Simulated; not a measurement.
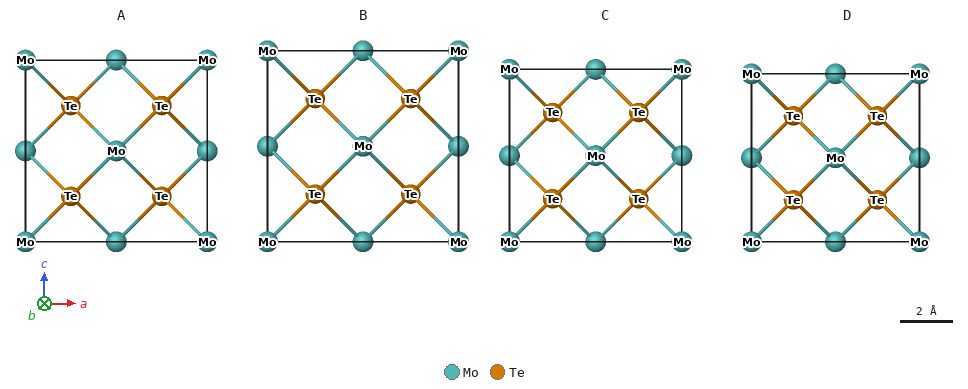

4 geometries from one relaxation of a crystal of Te$_{2}$Mo (built on the fluorite type), in shuffled order. A ball-and-stick model of the conventional cell (4 times the calculation's cell), seen along the b axis. Lengths and directions refer to the drawn axes.

Theory: DFT, PBEsol, plane waves, PAW. (plane-wave cutoff 420 eV; k-point mesh 6 × 6 × 6; occupations fermi dirac; smearing width 0.03 eV; no spin polarisation; cell and atoms relaxed; force threshold 0.01 eV/Å; at most 120 steps)

Order the frames from highest to lowest energy.

B, A, C, D. They are steps 0, 1, 2, 5, at +2.409 eV per cell of the calculation, +1.043 eV per cell of the calculation, +0.132 eV per cell of the calculation relative to the last. The energy falls by 2.409 eV per cell of the calculation in 4 accepted moves (5 points after the start). All forces vanish by symmetry, so only the cell relaxes. Pressure: −15.77 GPa at the start and −0.04 GPa at the end. The SCF was repeated once at an unchanged geometry on a basis and grid sized afresh for the cell, which shifted the energy by 2.9 meV per cell of the calculation at most. No atom moves by more than 0.005 Å relative to the cell. The drawn cell changes as follows: a = b = c 7.454 → 6.554 Å (−12.1 %); the volume changes by −32.0 %. Some distances before and after: Te–Te 3.727 → 3.277 Å, Mo–Te 3.228 → 2.838 Å. The space group stays Fm-3m (No. 225).

Time and hardware: the PBEsol relaxation behind this (3 atoms in its input) took 5.1 s on 2 threads of AMD EPYC 7R13 (Zen 3), with a peak memory of 0.61 GiB. The command was `dft run input.yaml --threads 2 --pin off --max-ram 20275MiB --backend cpu --events-out ev --progress --plain --runs-dir out`. The host was shared, so the time is rough. The program was a development build.
